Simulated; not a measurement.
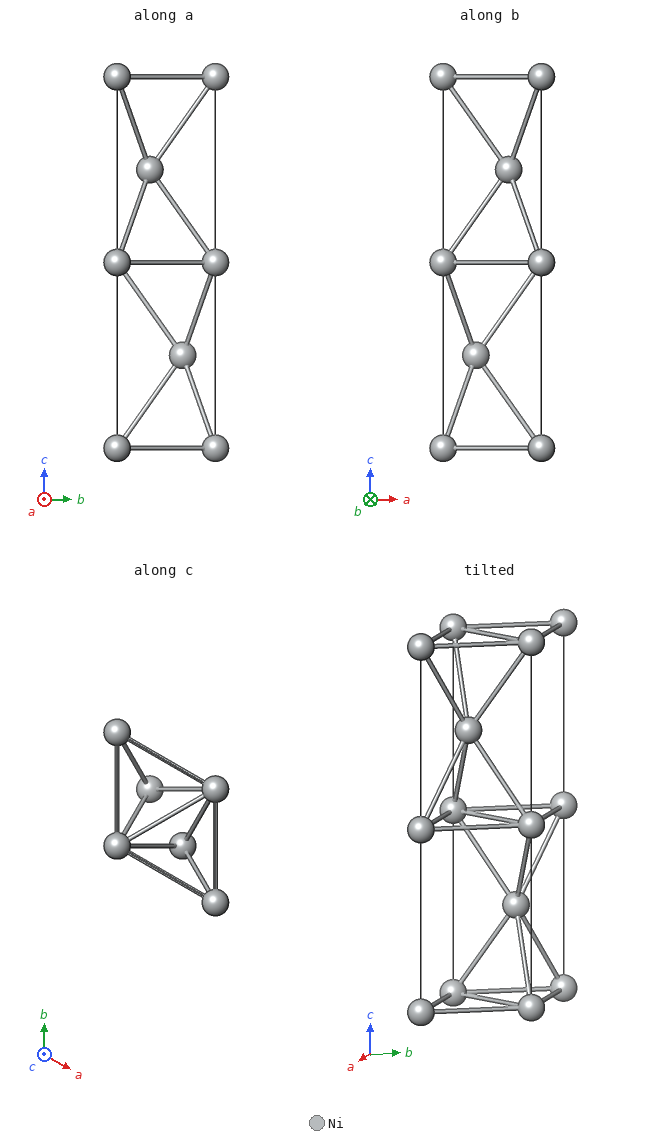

A ball-and-stick rendering, viewed along the a axis, along the b axis, along the c axis and slightly off an axis. The conventional unit cell is outlined; an atom on or near a face, edge or corner is repeated at each equivalent position.

Lattice parameters: a = 2.4875 Å, b = 2.4875 Å, c = 8.1443 Å, α = 90.000°, β = 90.000°, γ = 120.000°.

> Transcribe the picture into a CIF in P1 with every atom of the cell.

```cif
data_structure
_symmetry_space_group_name_H-M 'P 1'
_symmetry_Int_Tables_number 1
_cell_length_a 2.4875
_cell_length_b 2.4875
_cell_length_c 8.1443
_cell_angle_alpha 90.000
_cell_angle_beta 90.000
_cell_angle_gamma 120.000
_cell_volume 43.64
loop_
_atom_site_label
_atom_site_type_symbol
_atom_site_fract_x
_atom_site_fract_y
_atom_site_fract_z
_atom_site_occupancy
Ni1 Ni 0.0000 0.0000 0.0000 1
Ni2 Ni 0.0000 0.0000 0.5000 1
Ni3 Ni 0.3333 0.6667 0.2500 1
Ni4 Ni 0.6667 0.3333 0.7500 1
```

The cell started as a structure type filled with this element by a generator (whether the element takes this form wasn't checked). Earlier steps of the study may have refined or changed the cell and positions. The program was used for an electronic-structure calculation on it.

Cost: the run behind this (4 atoms in its input) took 47 s of wall time on one thread of Intel Xeon Platinum 8259CL (Skylake/Cascade Lake). Command: `dft run input.yaml --threads 1 --pin off --max-ram 3584MiB --backend cpu --events-out ev --progress --plain --runs-dir out`. The host was shared with other jobs. The program was a development build.
